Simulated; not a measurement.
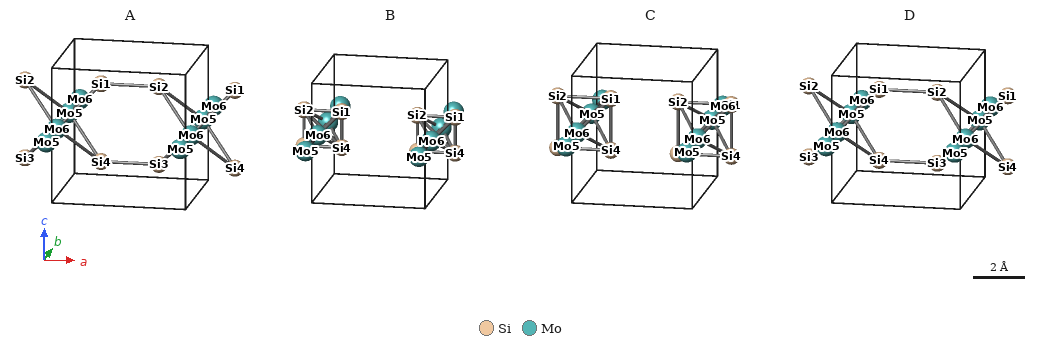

4 geometries from one relaxation of solid Si₂Mo (a generated structure, set up in Pmmm) (coarse preliminary run), in shuffled order. The picture is a ball-and-stick view of the cell of the calculation, seen slightly off an axis.

All numbers below come from DFT PBE, scalar-relativistic, plane waves, PAW. Settings: plane-wave cutoff 420 eV; k-point mesh 4 × 4 × 4; occupations gaussian; smearing width 0.1 eV; no spin polarisation; cell and atoms relaxed; force threshold 0.04 eV/Å; at most 70 steps.

Order the frames from highest to lowest energy.

Answer. B, C, D, A. They are steps 0, 3, 7, 16, at +23561 meV per atom, +1364 meV per atom, +36.7 meV per atom relative to the last. Over 13 accepted moves (16 points after the start) the energy falls by 23561 meV per atom. Largest force component: 140 eV/Å at the start, 0.028 eV/Å at the end. Pressure: 411.59 GPa at the start and 0.02 GPa at the end. The line search rejected the trial step at point 10 of the run, counted from 0. At 2 points the geometry stayed and the basis and grid were re-selected for the new cell (energy shift of 7.0 meV per atom at most each time). The largest moves relative to the cell, 1.00 Å, are those of Si1, Si2, Si3 and Si4. Si3 goes along [−1 0 −1]. By element the largest moves are Si 1.00 Å, Mo 0.21 Å. The volume changes by +35.1 %, with a 4.610 → 5.441 Å (+18.0 %), b 4.680 → 4.743 Å (+1.3 %), c 4.920 → 5.555 Å (+12.9 %). Near-neighbour distances that change, for instance: Si1–Si3 2.130 → 4.452 Å, Si1–Si4 1.480 → 3.206 Å, Si1–Si2 1.533 → 3.089 Å, Si1–Si4 (another image) 3.440 → 2.349 Å. Bonds break: Si1–Si2 (1.53 → 3.09 Å), Si1–Si3 (2.13 → 4.45 Å), Si1–Si4 (1.48 → 3.21 Å), Si2–Si3 (1.48 → 3.21 Å). Among the angles between lasting bonds that change: Si1–Mo6–Si3 89.8° → 119.8°, Mo5–Si4–Mo6 90.2° → 60.2°, Si1–Mo6–Si4 58.7° → 77.1°. The space group stays Pmmm (No. 47).

Cost: the PBE cell relaxation behind this (6 atoms in its input) took 1.9 min of wall time on one thread of Arm Neoverse V2, with a peak memory of 0.41 GiB. The command was `dft run input.yaml --threads 1 --pin off --max-ram 2560MiB --backend cpu --events-out ev --progress --plain --runs-dir out`. The host was shared, and the program was a development build.
